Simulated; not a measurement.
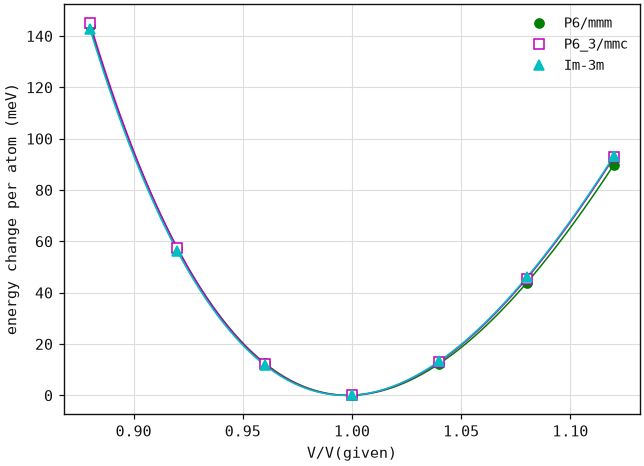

Figure. Energy change per atom against V/V(given), with one curve for each structure, for Pd. Each energy curve has its own zero, so the curves don't rank the structures.

Settings that differ: P6/mmm: k mesh 11×11×15; P6_3/mmc: k mesh 21×21×11; Im-3m: k mesh 23×23×23; V(given) differs: P6/mmm 15.70 Å³/atom, P6_3/mmc 15.44 Å³/atom, Im-3m 15.48 Å³/atom.

The fitted equilibrium volumes, smallest first, are P6_3/mmc 15.40, Im-3m 15.44, P6/mmm 15.67 Å³/atom. The fitted bulk moduli, smallest first, are P6/mmm 159, Im-3m 164, P6_3/mmc 165 GPa.

How it was computed, with an electronic-structure code: plane-wave DFT, scalar-relativistic PAW made under PBE with cores redone for the functional, no dispersion; the given relaxed cell is scaled uniformly, energy at zero smearing counts from the unscaled cell, pressure at the given Fermi-Dirac smearing is positive in compression. Level: PBE, no spin polarisation.

wave cutoff 420 eV; smearing width 0.1 eV.

Cost: 21 timed runs behind this (PBE equation of state) took 4.3 to 20 s of wall time each (median 15 s), on one thread (processor not recorded). The program was a development build.
